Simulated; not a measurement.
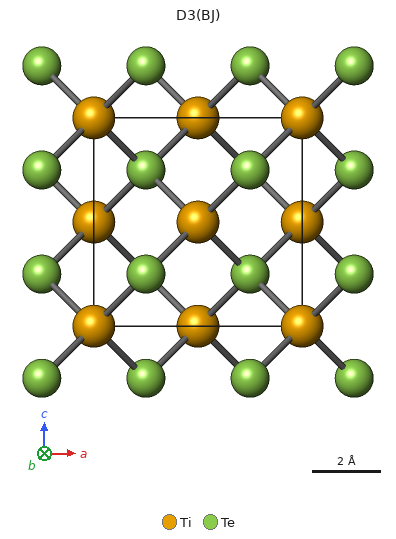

Crystalline TiTe (a generated structure, set up in F-43m), relaxed (cell and atoms) with several dispersion corrections. The picture shows the result with D3(BJ). A ball-and-stick model of the conventional cell (4 times the calculation's cell), seen along the b axis. Lengths and directions refer to the drawn axes.

Computed with an electronic-structure code: r2SCAN, built-in PAW. Set-up: plane-wave cutoff 500 eV; k-point mesh 7 × 7 × 7; occupations fermi-dirac; smearing width 0.05 eV; no spin polarisation; cell and atoms relaxed; force threshold 0.01 eV/Å.

```csv
dispersion correction,volume (Å³/atom),a (Å)
D3(BJ),29.646,6.190
D3(BJ)-ATM,29.754,6.197
D4,?,?
rVV10,29.799,6.201
none,30.182,6.227
```

Q: Fill in the missing row.

A: With D4 the volume falls between rVV10 (29.799) and none (30.182). The calculation gives 29.835 Å³/atom (a = 6.203 Å). In order of volume: D3(BJ) < D3(BJ)-ATM < rVV10 < D4 < none; the spread is 1.8 %.

Whether another phase lies lower wasn't checked.

Timing: 5 timed runs behind this (inputs of 2 atoms) took 19 to 36 s of wall time each (median 22 s), on 2 threads of Arm Neoverse V2. Among them: r2SCAN cell relaxation, 19 s; r2SCAN+D3(BJ) cell relaxation, 22 s; r2SCAN+D4 cell relaxation, 23 s. Each time covers all that its run computed. The hosts were shared, and the program was a development build.
